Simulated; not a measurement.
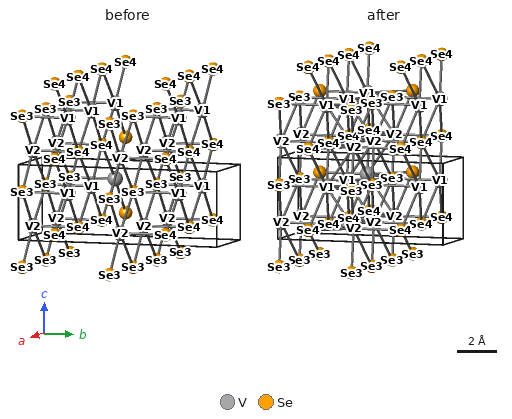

The structure of solid VSe (a generated structure, set up in Cmcm) (coarse preliminary run) before (left) and after (right) a relaxation, at one scale.

Style: ball-and-stick. Shown: the conventional cell (2 times the calculation's cell), repeated 2 × 1 × 2 with one cell outlined, slightly off an axis. Lengths and directions refer to the drawn axes.

Theory: DFT PBE, scalar-relativistic, plane waves, PAW.

Input file:
```yaml
crystal:
  lattice:
    - [1.9232736, -5.47467935, 0.0]
    - [1.9232736, 5.47467935, 0.0]
    - [0.0, 0.0, 3.97216058]
  atoms:
    - { symbol: V, position: [0.63176072, 0.36823928, 0.75], spin: 2.0 }
    - { symbol: V, position: [0.36823928, 0.63176072, 0.25], spin: -2.0 }
    - { symbol: Se, position: [0.86128997, 0.13871003, 0.75] }
    - { symbol: Se, position: [0.13871003, 0.86128997, 0.25] }
basis:
  ecutwfc: 420
kpoints:
  mp_grid: { grid: [6, 6, 4] }
hamiltonian:
  xc: pbe
scf:
  occupations: { method: gaussian, width: 0.1 }
  lower_state_search: "off"
output:
  forces: true
  stress: true
  eigenvalues: true
  populations: true
magnetization:
  spin_polarized: true
relax:
  adjacent_minimum: "off"
  f_tol: 0.04
  max_steps: 70
  cell: { stress_tol: 0.4 }
```

Run as
```bash
dft run input.yaml --threads 1 --pin off --max-ram 2560MiB --backend cpu --events-out ev --progress --plain --runs-dir out
```

> Describe what moved and what it gained.

After 14 accepted moves (16 points after the start) the energy has fallen by 186 meV per atom. Largest force component: 0.34 eV/Å at the start, 0.016 eV/Å at the end. The pressure goes from −6.53 to 0.07 GPa. The line search rejected the trial step at point 11 of the run, counted from 0. At 1 point the geometry stayed and the basis and grid were re-selected for the new cell (energy shift of 0.7 meV per atom at most each time). The largest moves relative to the cell, 0.46 Å, are those of V1 and V2. V1 goes along +b. By element the largest moves are V 0.46 Å, Se 0.07 Å. Cell: a 3.847 → 3.312 Å (−13.9 %), b 10.949 → 9.129 Å (−16.6 %), c 3.972 → 4.289 Å (+8.0 %). Volume −22.5 %. Some distances before and after: V1–Se3 3.531 → 2.551 Å, V1–V2 3.503 → 2.610 Å, Se3–Se3 3.847 → 3.312 Å, Se3–Se4 3.629 → 3.215 Å. New near contacts form: V1–Se3 (3.53 → 2.55 Å), V1–V2 (3.50 → 2.61 Å), V2–Se4 (3.53 → 2.55 Å). Among the angles between lasting bonds that change: V2–Se3–V2 176.8° → 161.0°, Se3–V2–Se3 176.8° → 161.0°, V2–Se3–V2 88.1° → 74.1°. The space group stays Cmcm (No. 63). The run took 9.8 min on 1 thread of Intel(R) Xeon(R) Processor @ 2.70GHz, on a shared host, peak memory 0.52 GiB.

Limits of the set-up: the k-point mesh may be coarse for a cell with partly filled bands.
